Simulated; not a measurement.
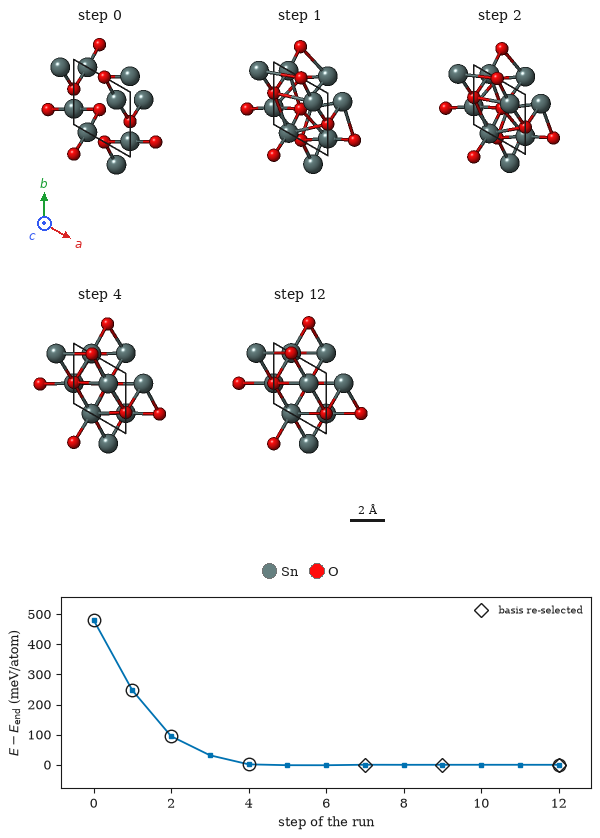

Frames of a relaxation of a crystal of SnO (built on the HgS-154 type type), marked on the history of the run. The picture is a ball-and-stick view of the cell of the calculation, seen along the c axis.

Computed with DFT, PBEsol, plane waves, PAW.

The input:
```yaml
crystal:
  lattice:
    - [3.8251699, 0.0, 0.0]
    - [-1.91258495, 3.3126943, 0.0]
    - [0.0, 0.0, 8.41367569]
  atoms:
    - { symbol: Sn, position: [0.24155, 0.0, 0.66666667] }
    - { symbol: Sn, position: [0.75845, 0.75845, 0.0] }
    - { symbol: Sn, position: [0.0, 0.24155, 0.33333333] }
    - { symbol: O, position: [0.543488, 0.0, 0.16666667] }
    - { symbol: O, position: [0.456512, 0.456512, 0.5] }
    - { symbol: O, position: [0.0, 0.543488, 0.83333333] }
kpoints:
  mp_grid: { grid: [6, 6, 4] }
hamiltonian:
  xc: pbesol
scf:
  occupations: { method: fermi_dirac, width: 0.03 }
relax:
  f_tol: 0.01
  cell: {}
  max_steps: 120
```

Launched with:
```bash
dft run input.yaml --threads 2 --pin off --max-ram 2211MiB --backend cpu --events-out ev --progress --plain --runs-dir out
```

**What happens along the run?**

The largest moves relative to the cell, 0.75 Å, are those of O4, O5 and O6. O6 goes along −b. By element the largest moves are O 0.75 Å, Sn 0.33 Å. The volume changes by −10.1 %, with a = b 3.825 → 3.561 Å (−6.9 %), c 8.414 → 8.729 Å (+3.7 %). Near-neighbour distances that change, for instance: Sn1–O5 3.010 → 2.519 Å, Sn1–O5 (another image) 2.063 → 2.519 Å, Sn1–O5 (another image) 2.945 → 2.519 Å. Among the angles between lasting bonds that change: Sn2–O4–Sn3 103.0° → 90.0°, O4–Sn2–O6 177.2° → 180.0°. The space group (tolerance 0.01 Å) goes from P3_221 (No. 154) to Fm-3m (No. 225). After 9 accepted moves (12 points after the start) the energy has fallen by 481 meV per atom. Largest force component: 2.2 eV/Å at the start, under 0.0001 eV/Å at the end. Pressure: 7.80 GPa at the start and 0.01 GPa at the end. At 3 points the geometry stayed and the basis and grid were re-selected for the new cell (energy shift of 1.6 meV per atom at most each time). From step 0 to 1: O atoms move most (0.14 Å), volume −3.4 %, energy −234 meV per atom. From step 1 to 2: O atoms move most (0.18 Å), volume −5.8 %, energy −152 meV per atom. From step 2 to 4: O atoms move most (0.37 Å), volume −1.2 %, energy −93.4 meV per atom. From step 4 to 12: O atoms move most (0.06 Å), energy −1.5 meV per atom.

| step | E − E(0), meV/atom | largest force component, eV/Å | pressure, GPa | volume, Å³/atom | note |
| --- | --- | --- | --- | --- | --- |
| 0 | 0.00 | 2.2069 | 7.80 | 17.769 |  |
| 1 | -233.62 | 1.4761 | 3.67 | 17.165 |  |
| 2 | -385.93 | 0.8446 | 2.43 | 16.175 |  |
| 3 | -449.19 | 0.4793 | 1.48 | 15.915 |  |
| 4 | -479.34 | 0.1164 | 0.25 | 15.986 |  |
| 5 | -482.21 | 0.0082 | -0.08 | 16.035 |  |
| 6 | -482.31 | 0.0004 | 0.03 | 16.018 |  |
| 7 | -480.66 | 0.0005 | -0.25 | 16.018 | same geometry, new basis |
| 8 | -480.90 | 0.0003 | 0.02 | 15.979 |  |
| 9 | -480.81 | 0.0003 | 0.01 | 15.979 | same geometry, new basis |
| 10 | -480.79 | 0.0007 | -0.07 | 15.991 |  |
| 11 | -480.82 | 0.0000 | 0.01 | 15.980 |  |
| 12 | -480.85 | 0.0000 | 0.01 | 15.980 | same geometry, new basis |

The PBEsol relaxation behind this (6 atoms in its input) took 1.7 min (wall time) on 2 threads of Intel Xeon at 2.5 GHz (Skylake/Cascade Lake), with a peak memory of 0.41 GiB. The host was shared, so the time is rough. The program was a development build.
